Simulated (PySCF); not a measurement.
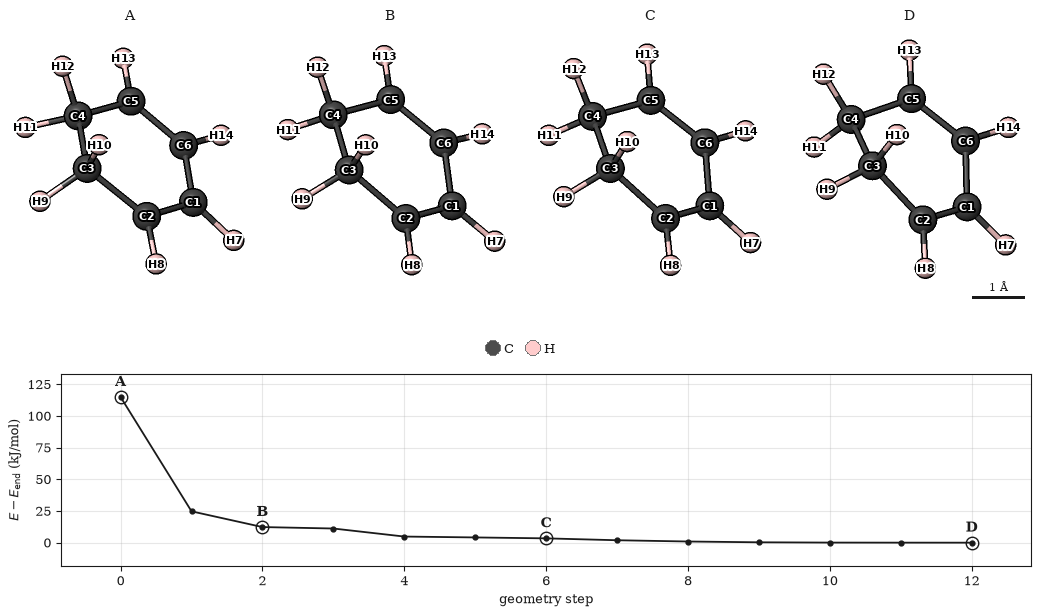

Frames of a relaxation of C₆H₈, marked on the history of the run. A ball-and-stick model, seen from a free direction.

The start comes from MMFF94s. Its atoms were then displaced at random by about 0.03 Å.

The calculation used PBE0-D3(BJ)/def2-SVP geometry optimisation, gas phase (PySCF 2.14.0, density-fitted response routines). 

### Describe the path.

The largest move after the best rigid fit is that of H9, 0.47 Å. Largest moves by element: H 0.47 Å, C 0.15 Å. Among the contacts that change: C1–C6 1.350 → 1.463 Å, C1–C2 1.441 → 1.344 Å, C4–C5 1.418 → 1.503 Å, C3–H10 1.026 → 1.109 Å. Among the angles between lasting bonds that change: C3–C4–C5 122.5° → 111.9°, H11–C4–H12 97.8° → 105.8°, H9–C3–H10 113.0° → 105.8°. Among other motions, torsion angles change about C3–C4 by about 30°. Over 12 geometry steps the energy falls by 114.9 kJ/mol. Cost: 94 s on 1 thread of Intel(R) Xeon(R) Platinum 8259CL CPU @ 2.50GHz (shared host). From step 0 to 2: H9 moves most (0.13 Å), energy −102.6 kJ/mol. From step 2 to 6: H atoms move most (0.11 Å), energy −8.92 kJ/mol. From step 6 to 12: H atoms move most (0.26 Å), energy −3.40 kJ/mol.

```
step  E − E(0), kJ/mol
   0              0.00
   1            -90.19
   2           -102.61
   3           -103.75
   4           -110.10
   5           -110.79
   6           -111.52
   7           -113.01
   8           -114.00
   9           -114.63
  10           -114.86
  11           -114.91
  12           -114.93
```
